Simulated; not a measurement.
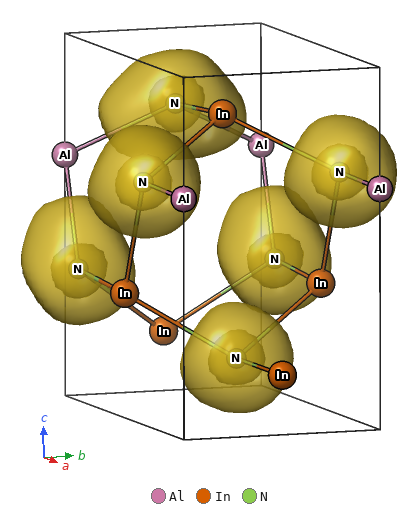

Figure 1: AlIn$_{3}$N$_{4}$. Isosurface of the ELF at 0.7 (yellow), seen slightly off an axis. Core shells and regions of very low density are left out. Sticks mark near contacts.

Space group Pm; started from the ordered alloy on wurtzite lattice prototype, which need not be the ambient phase.

Computed with DFT, PBE0, plane waves, PAW.

```cif
data_structure
_symmetry_space_group_name_H-M 'P 1'
_symmetry_Int_Tables_number 1
_cell_length_a 5.5518
_cell_length_b 3.4173
_cell_length_c 5.9686
_cell_angle_alpha 90.000
_cell_angle_beta 90.225
_cell_angle_gamma 90.000
_cell_volume 113.23
loop_
_atom_site_label
_atom_site_type_symbol
_atom_site_fract_x
_atom_site_fract_y
_atom_site_fract_z
_atom_site_occupancy
Al1 Al 0.00033 0.00000 0.66476 1
In1 In 0.00289 0.50000 0.16480 1
In2 In 0.50147 0.50000 0.82493 1
In3 In 0.50110 0.00000 0.34334 1
N1 N 0.66075 0.00000 0.66960 1
N2 N 0.61565 0.50000 0.16387 1
N3 N 0.10556 0.50000 0.80533 1
N4 N 0.11226 0.00000 0.36337 1
```

> Describe the localisation domains.

At this value the surface marks out three regions on N in which the atom's valence shell and bonds are merged and one region wrapped around N (its valence shell), counted in one cell of 8 atoms. Regions shared between cells count once.

Values along the shortest contacts:
Al–N (1.89 Å): the ELF peaks at about 0.90 between the atoms, as expected for a polar covalent bond. In–N (2.12 Å): the ELF peaks at about 0.85 in the valence shell of N, 0.7 Å from its nucleus, and is about 0.25 at the midpoint; no localised pair shows between them.

> Does the calculation make it a metal, or give it a gap?

It is gapped, with a Kohn–Sham gap of 2.1 eV on the k-point mesh, an upper bound to the gap of this method.

Time and hardware: the PBE0 single point behind this (8 atoms in its input) took 77 s on 4 threads of Intel Xeon 6975P-C (Granite Rapids), with a peak memory of 2.9 GiB. Command: `dft run input.yaml --threads 4 --pin off --max-ram 6451MiB --backend cpu --events-out ev --progress --plain --runs-dir out`. The host was shared, so the time is rough. The program was a development build.
